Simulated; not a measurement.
# Calculations on Sc12H

## 1. Relaxation

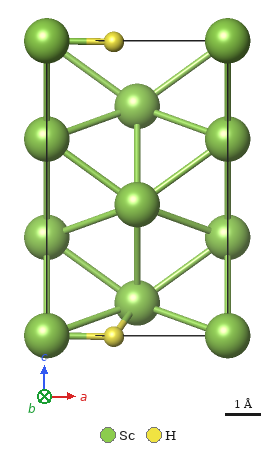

A defect cell of composition Sc12H, before the relaxation. A ball-and-stick model of the cell of the calculation, reduced to other axes, seen along the b axis. Lengths and directions refer to the drawn axes.

It is an interstitial H in hcp Sc. The run was meant to prepare an end point of a later path (interstitial hop) calculation, from a guessed geometry; whether the relaxed structure still is that end point isn't judged here.

All numbers below come from DFT LDA, scalar-relativistic, plane waves, PAW.

Input file:
```yaml
crystal:
  lattice:
    - [6.62, 0.0, 0.0]
    - [-4.965, 8.599632, 0.0]
    - [0.0, 0.0, 5.27614]
  atoms:
    - { symbol: Sc, position: [0.0, 0.0, 0.0] }
    - { symbol: Sc, position: [0.1666667, 0.2222222, 0.5] }
    - { symbol: Sc, position: [0.0, 0.3333333, 0.0] }
    - { symbol: Sc, position: [0.1666667, 0.5555556, 0.5] }
    - { symbol: Sc, position: [0.0, 0.6666667, 0.0] }
    - { symbol: Sc, position: [0.1666667, 0.8888889, 0.5] }
    - { symbol: Sc, position: [0.5, 0.0, 0.0] }
    - { symbol: Sc, position: [0.6666667, 0.2222222, 0.5] }
    - { symbol: Sc, position: [0.5, 0.3333333, 0.0] }
    - { symbol: Sc, position: [0.6666667, 0.5555556, 0.5] }
    - { symbol: Sc, position: [0.5, 0.6666667, 0.0] }
    - { symbol: Sc, position: [0.6666667, 0.8888889, 0.5] }
    - { symbol: H, position: [0.0182771, 0.0035888, 0.6295453] }
basis:
  ecutwfc: 420.0
kpoints:
  mp_grid: { grid: [3, 2, 3] }
hamiltonian:
  xc: lda
scf:
  occupations: { method: gaussian, width: 0.05 }
  lower_state_search: "off"
relax:
  f_tol: 0.03
  max_steps: 60
  adjacent_minimum: "off"
```

Launched with:
```bash
dft run input.yaml --threads 2 --pin off --max-ram 5120MiB --backend cpu --events-out ev --progress --plain --runs-dir out
```

**What does the optimiser find from here?**

The atom that moves furthest is H13 (0.19 Å roughly along [2 −1 0]). Largest moves by element: H 0.19 Å, Sc 0.08 Å. The cell stays as it was. Among the contacts that change: Sc12–H13 2.129 → 1.993 Å, Sc1–Sc12 3.258 → 3.348 Å, Sc1–Sc6 3.258 → 3.342 Å, Sc1–H13 1.958 → 2.039 Å. Bond angles that change, for instance: Sc1–H13–Sc6 112.4° → 104.5°, Sc2–H13–Sc12 106.4° → 114.2°, Sc1–H13–Sc2 110.7° → 104.9°. Over 4 geometry steps the energy falls by 70.5 meV per cell of the calculation. Largest force component: 0.4 eV/Å at the start, 0.005 eV/Å at the end. The run took 60 s on 2 threads of Intel(R) Xeon(R) Processor @ 2.70GHz, on a shared host, peak memory 0.65 GiB.

The structure at the end:

```
Sc H
1.0
     6.62000    0.00000    0.00000
    -4.96500    8.59963    0.00000
     0.00000    0.00000    5.27614
Sc H
12 1
Direct
  0.00160 0.00038 0.98584
  0.17052 0.22555 0.50383
  0.00076 0.33220 0.00342
  0.16487 0.55370 0.50455
  0.00326 0.66844 0.00438
  0.16918 0.88838 0.50389
  0.50152 0.99982 0.00408
  0.66708 0.22148 0.50257
  0.50125 0.33385 0.00293
  0.66980 0.55697 0.50413
  0.50078 0.66661 0.00578
  0.66554 0.88825 0.50478
  0.00211 0.00129 0.59937
```

The end point in the same view:

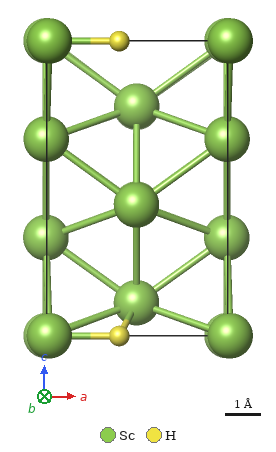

Limits of the set-up: the k-point mesh may be coarse for a cell with partly filled bands; the periodic images lie only 5.3 Å apart, so the values are limited by the cell's size.

## 2. Relaxation

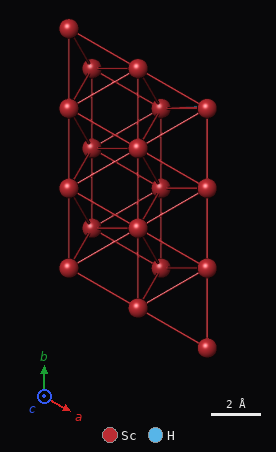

A defect cell of composition Sc12H, before the relaxation. Style: ball-and-stick. Shown: the cell of the calculation, along the c axis.

It is an interstitial H in hcp Sc. The run was meant to prepare an end point of a later path (interstitial hop) calculation, from a guessed geometry; whether the relaxed structure still is that end point isn't judged here.

These are results of DFT LDA, scalar-relativistic, plane waves, PAW, not measurements.

The input:
```yaml
crystal:
  lattice:
    - [6.62, 0.0, 0.0]
    - [-4.965, 8.599632, 0.0]
    - [0.0, 0.0, 5.27614]
  atoms:
    - { symbol: Sc, position: [0.0, 0.0, 0.0] }
    - { symbol: Sc, position: [0.16666667, 0.22222223, 0.5] }
    - { symbol: Sc, position: [1.0e-08, 0.33333334, 0.0] }
    - { symbol: Sc, position: [0.16666668, 0.55555557, 0.5] }
    - { symbol: Sc, position: [2.0e-08, 0.66666669, 0.0] }
    - { symbol: Sc, position: [0.16666669, 0.88888892, 0.5] }
    - { symbol: Sc, position: [0.5, 0.0, 0.0] }
    - { symbol: Sc, position: [0.66666667, 0.22222223, 0.5] }
    - { symbol: Sc, position: [0.50000001, 0.33333334, 0.0] }
    - { symbol: Sc, position: [0.66666668, 0.55555557, 0.5] }
    - { symbol: Sc, position: [0.50000002, 0.66666669, 0.0] }
    - { symbol: Sc, position: [0.66666669, 0.88888892, 0.5] }
    - { symbol: H, position: [-0.01841452, 0.00019833, 0.38630203] }
basis:
  ecutwfc: 420.0
kpoints:
  mp_grid: { grid: [3, 2, 3] }
hamiltonian:
  xc: lda
scf:
  occupations: { method: gaussian, width: 0.05 }
  lower_state_search: "off"
relax:
  f_tol: 0.03
  max_steps: 60
  adjacent_minimum: "off"
```

Run as
```bash
dft run input.yaml --threads 2 --pin off --max-ram 5120MiB --backend cpu --events-out ev --progress --plain --runs-dir out
```

Q: What does the optimiser find from here?

A: The atom that moves furthest is H13 (0.14 Å along [1 0 1]). By element the largest moves are H 0.14 Å, Sc 0.08 Å. The cell doesn't change. Among the contacts that change: Sc6–H13 2.106 → 1.995 Å, Sc1–Sc12 3.258 → 3.349 Å, Sc12–H13 1.904 → 1.993 Å, Sc1–Sc6 3.258 → 3.343 Å. Bond angles that change, for instance: Sc1–H13–Sc12 111.3° → 104.5°, Sc2–H13–Sc6 107.2° → 113.9°, Sc1–H13–Sc2 107.2° → 104.9°. Over 4 geometry steps the energy falls by 63.6 meV per cell of the calculation. The largest force component goes from 0.62 to 0.01 eV/Å. The run took 61 s on 2 threads of Intel(R) Xeon(R) Processor @ 2.70GHz (shared host), peak memory 0.65 GiB.

Final geometry:

```
CELL_PARAMETERS angstrom
6.62000 0.00000 0.00000
-4.96500 8.59963 0.00000
0.00000 0.00000 5.27614
ATOMIC_POSITIONS crystal
Sc 0.99887 0.00011 0.01547
Sc 0.16799 0.22544 0.49739
Sc 0.99812 0.33192 0.99783
Sc 0.16208 0.55330 0.49680
Sc 0.00061 0.66849 0.99667
Sc 0.16636 0.88815 0.49720
Sc 0.49869 0.99959 0.99691
Sc 0.66430 0.22121 0.49857
Sc 0.49824 0.33346 0.99824
Sc 0.66698 0.55667 0.49708
Sc 0.49785 0.66625 0.99553
Sc 0.66246 0.88786 0.49663
H 0.99903 0.00109 0.40198
```

After the run, drawn alike:

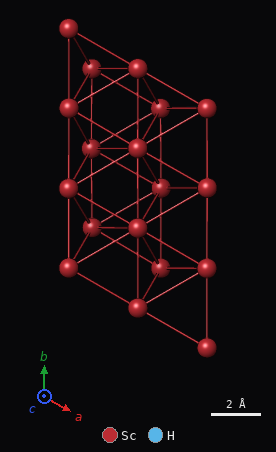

Limits of the set-up: the k-point mesh may be coarse for a cell with partly filled bands; the periodic images lie only 5.3 Å apart, so the values are limited by the cell's size.

## 3. Path

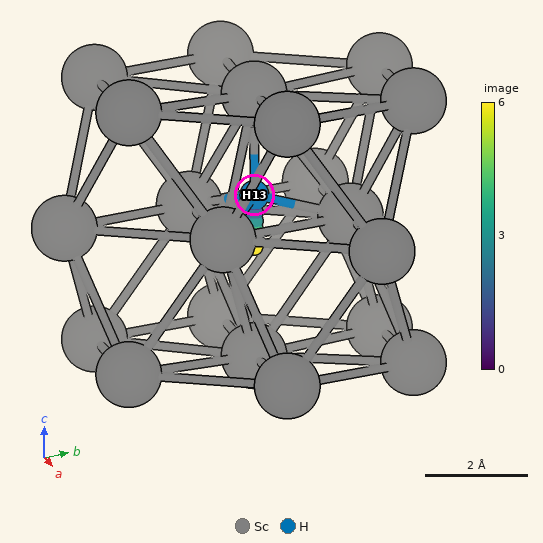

A nudged-elastic-band calculation for Sc with an interstitial H (13 atoms in the cell). Images are numbered from 0 (start) to 6 (end). The start is drawn whole; smaller spheres mark the moving atoms (H) in the later images, joined by lines and coloured by the number of the image. Style: ball-and-stick. Shown: the atoms within 4.7 Å of the middle of the path, slightly off an axis. The moving atom is ringed, with any periodic copies. Bonds to atoms that aren't drawn are left out.

Method: DFT LDA, scalar-relativistic, plane waves, PAW.

The input:
```yaml
crystal:
  lattice:
    - [6.62, 0.0, 0.0]
    - [-4.965, 8.599632, 0.0]
    - [0.0, 0.0, 5.27614]
  atoms:
    - { symbol: Sc, position: [0.00160474, 0.00037667, -0.01416196] }
    - { symbol: Sc, position: [0.17052188, 0.22555254, 0.50382803] }
    - { symbol: Sc, position: [0.00076125, 0.33219562, 0.00342163] }
    - { symbol: Sc, position: [0.16486881, 0.55370497, 0.5045503] }
    - { symbol: Sc, position: [0.00325673, 0.66844361, 0.00438407] }
    - { symbol: Sc, position: [0.16918482, 0.88837975, 0.50388682] }
    - { symbol: Sc, position: [0.50152185, -0.00017921, 0.00407859] }
    - { symbol: Sc, position: [0.66708361, 0.22147894, 0.50256599] }
    - { symbol: Sc, position: [0.50125004, 0.33385215, 0.00292857] }
    - { symbol: Sc, position: [0.66979685, 0.55697054, 0.50413099] }
    - { symbol: Sc, position: [0.50078142, 0.66661241, 0.00578331] }
    - { symbol: Sc, position: [0.66553918, 0.88824598, 0.50477738] }
    - { symbol: H, position: [0.00210614, 0.00128823, 0.59937157] }
basis:
  ecutwfc: 420.0
kpoints:
  mp_grid: { grid: [3, 2, 3] }
hamiltonian:
  xc: lda
scf:
  occupations: { method: gaussian, width: 0.05 }
  lower_state_search: "off"
neb:
  images: 5
  f_tol: 0.03
  initial_path: linear
  max_iterations: 32
  final_atoms:
    - { symbol: Sc, position: [-0.00112944, 0.00010622, 0.01546935] }
    - { symbol: Sc, position: [0.16799196, 0.22543655, 0.49739106] }
    - { symbol: Sc, position: [-0.00188294, 0.33192096, -0.00216773] }
    - { symbol: Sc, position: [0.16207569, 0.55330037, 0.49679509] }
    - { symbol: Sc, position: [0.00061433, 0.66848508, -0.00333225] }
    - { symbol: Sc, position: [0.1663597, 0.88814946, 0.49719673] }
    - { symbol: Sc, position: [0.49868693, -0.00040572, -0.00308596] }
    - { symbol: Sc, position: [0.66430215, 0.22120615, 0.49857497] }
    - { symbol: Sc, position: [0.49824355, 0.33345796, -0.00175972] }
    - { symbol: Sc, position: [0.66697929, 0.55667343, 0.49708052] }
    - { symbol: Sc, position: [0.49785326, 0.66625346, -0.00447137] }
    - { symbol: Sc, position: [0.66245925, 0.88785866, 0.49662841] }
    - { symbol: H, position: [-0.00096812, 0.00108923, 0.40198292] }
  order_check: true
```

Command:
```bash
dft run input.yaml --threads 2 --pin off --max-ram 5120MiB --backend cpu --events-out ev --progress --plain --runs-dir out
```

> What moves, how far, and at what cost in energy?

The H atom travels furthest, 1.04 Å from end to end, along −c, on a straight line. At the highest image its nearest neighbour (Sc) is 1.96 Å away, against 1.99 Å at the start, and the surrounding atoms stand up to 0.03 Å off the mean of their end positions. The two ends have the same energy, and the highest point, image 3, lies 0.117 eV above the start. The band converged in 3 iterations. The largest component of the band force went from 0.22 to 0.021 eV/Å. The climbing image converged on the top of the path. A check of its curvatures didn't confirm a first-order saddle.

Limits of the set-up: the k-point mesh may be coarse for a cell with partly filled bands; the periodic images lie only 5.3 Å apart, so the values are limited by the cell's size.

Cost: 11 min on 2 threads of Intel(R) Xeon(R) Processor @ 2.70GHz, on a shared host, peak memory 1.4 GiB.
